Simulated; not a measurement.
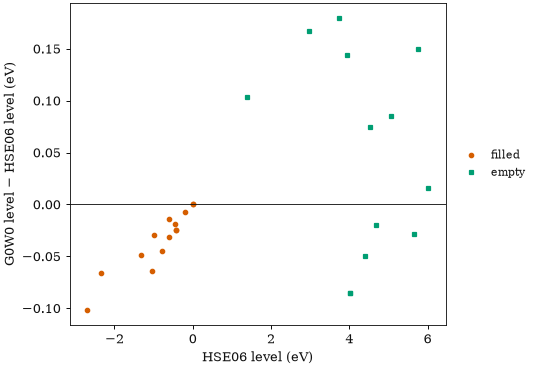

Change of each level from HSE06 to G0W0 against its HSE06 energy, both sets counted from their own valence top. Levels over 8 eV under the top or 5 eV above the conduction bottom aren't drawn.

System: InGaN2 (ordered alloy on zincblende lattice), space group P-4m2, 4 atoms in the cell, relaxed with r2SCAN; a = 3.340 Å, c = 4.792 Å (tetragonal axes). Starting point: HSE06, built-in PAW set, no spin polarisation, no spin-orbit coupling, 4×4×4 k mesh, 420 eV cutoff, fixed occupations. Many-body step: G0W0 with empty bands 201, screening cutoff 140 eV and frequency treatment contour deformation.

Q: What does G0W0 do to the gap?

A: Over the k points that were corrected, the smallest gap goes from 1.39 eV in HSE06 (direct at Γ) to 1.49 eV in G0W0 (direct at Γ), a change of +0.10 eV (+7 %).

Q: Is the correction a rigid shift of the empty levels?

A: Counted from the valence top, the lowest empty level moves by +0.10 eV at Γ, +0.07 eV at R and −0.09 eV at M; over the 7 points that were corrected the shifts run from −0.09 to +0.18 eV: a spread of 0.27 eV on a mean of 0.10 eV, so one scissor shift doesn't describe this level. Only two empty levels a point were corrected, so a higher one could drop under them.

Q: What are the quasiparticle weights at the band edges?

A: The quasiparticle weight (renormalisation factor) lies between 0.74 and 0.81 for the top filled and first empty levels.

| k point | HSE06 direct gap (eV) | G0W0 direct gap (eV) |
| --- | --- | --- |
| Γ | 1.39 | 1.49 |
| R | 5.13 | 5.22 |
| M | 6.38 | 6.36 |

The k mesh is coarse (spacing up to 0.47 Å⁻¹), so the values aren't converged, least of all with exact exchange. The filled d shell of Ga and In makes GW gaps converge slowly, so they lie under their value at the basis limit. The PAW data sets were made with another functional. The cell was built by a generator and needn't be a form met in nature. Bands, cutoffs and mesh are finite, so these values aren't at the basis limit.

Cost: the run behind this (4 atoms in its input) took 7.7 min (wall time) on 2 threads of Intel Xeon at 2.5 GHz (Skylake/Cascade Lake), with a peak memory of 1.3 GiB. Launch command: `dft run input.yaml --threads 2 --pin off --max-ram 3686MiB --backend cpu --events-out ev --progress --plain --runs-dir out`. The host was shared with other jobs. The program was a development build.
